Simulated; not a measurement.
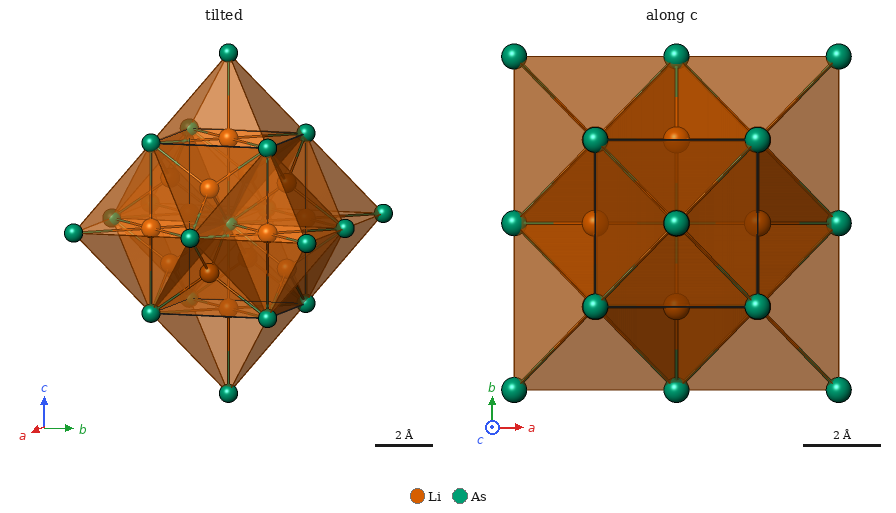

We look at a polyhedral model of the crystal slightly off an axis and along the c axis. The parallelepiped is the conventional unit cell. Some atoms of the next cells are drawn as well.

Li$_{3}$As, space group Immm (No. 71), a = 4.260 Å, b = 4.378 Å, c = 6.108 Å, α = 90.00°, β = 90.00°, γ = 90.00°. The structure was taken from a structure type filled with these elements by a generator (whether the compound takes this form wasn't checked). The cell was then strained or its atoms displaced on purpose. The program was used for an electronic-structure calculation on it.

This one geometry was computed with an electronic-structure code (DFT, plane waves, PAW) at three levels of theory: PBE, HSE06 and r2SCAN. It was relaxed with r2SCAN and then strained.

**How does the band gap change with the level of theory?**

PBE: a gap of 1.11 eV, indirect; r2SCAN: a gap of 1.56 eV, indirect; HSE06: a gap of 1.71 eV, indirect.

**Collect the results in a table.**

| level | cutoff (eV) | k-mesh of the run's cell | gap (eV) | pressure (GPa) |
| --- | --- | --- | --- | --- |
| PBE | 420 | 8×8×8 | 1.11 | 0.5 |
| HSE06 | 420 | 6×6×6 | 1.71 | -0.3 |
| r2SCAN | 500 | 8×8×8 | 1.56 | 0.1 |

Gaps are taken on the k-mesh, the band path or extra points of each run.

Wall-clock times with 4 atoms in the input: PBE single point, 1.8 s; r2SCAN single point, 5 s; HSE06 single point, 70 s. They ran on 4 threads (processor not recorded). Launch command: `dft run input.yaml --threads 4 --pin off --max-ram 3686MiB --backend cpu --events-out ev --progress --plain --runs-dir out`. This isn't a like-for-like benchmark. The program was a development build.
